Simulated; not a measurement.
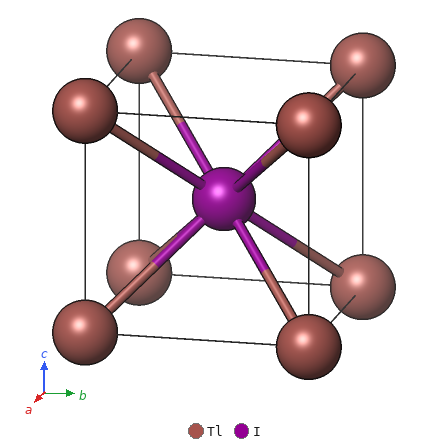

System: TlI, space group Pm-3m (No. 221) (cell built by us, not taken from a database). The picture shows the conventional cell.

Input file:
```
crystal:
  lattice:
    - [4.1529, 0.0, 0.0]
    - [0.0, 4.1529, 0.0]
    - [0.0, 0.0, 4.1529]
  atoms:
    - { symbol: Tl, position: [0.0, 0.0, 0.0] }
    - { symbol: I, position: [0.5, 0.5, 0.5] }
basis:
  ecutwfc: 420
kpoints:
  mp_grid: { grid: [8, 8, 8] }
hamiltonian:
  xc: pbesol
scf:
  occupations: { method: fixed }
output:
  eigenvalues: true
phonons:
  method: dfpt
  dielectric: true
  rigid_motions: translations
  eigenvectors: true
```

Run as:
```bash
dft run input.yaml --threads 1 --pin off --max-ram 1228MiB --backend cpu --events-out ev --progress --plain --runs-dir out
```

Calculation: optical phonons of an insulator on the approach to the zone centre along x, y and z with the field of polar modes, imaginary frequencies are negative; plane waves with PAW datasets. Level: PBEsol, no spin polarisation.

wave cutoff 420 eV; k mesh 8×8×8; occupations fixed; pressure −0.3 GPa.

Predict the polar optical modes, transverse and longitudinal, approaching the zone centre along x.

The transverse (TO, twofold) lines lie at 29.1 and the longitudinal (LO) ones at 82.6 cm⁻¹, the same along x, y and z by the cubic symmetry.

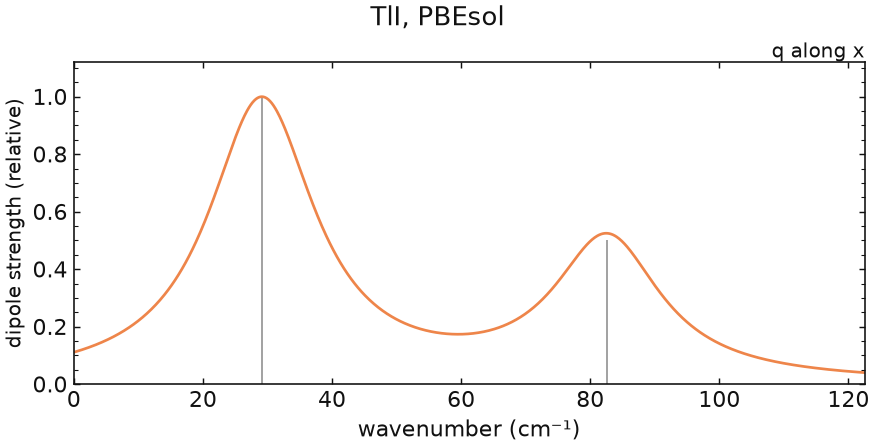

Lines are broadened by Lorentzians of 20 cm⁻¹ full width; the spectrum is scaled to its strongest line.

Note: response not fully shown to be converged on the k mesh.

Timing: the PBEsol phonon run behind this took 2 min of wall time on one thread of Arm Neoverse N1, with a peak memory of 0.64 GiB. The host was shared, and the program was a development build.
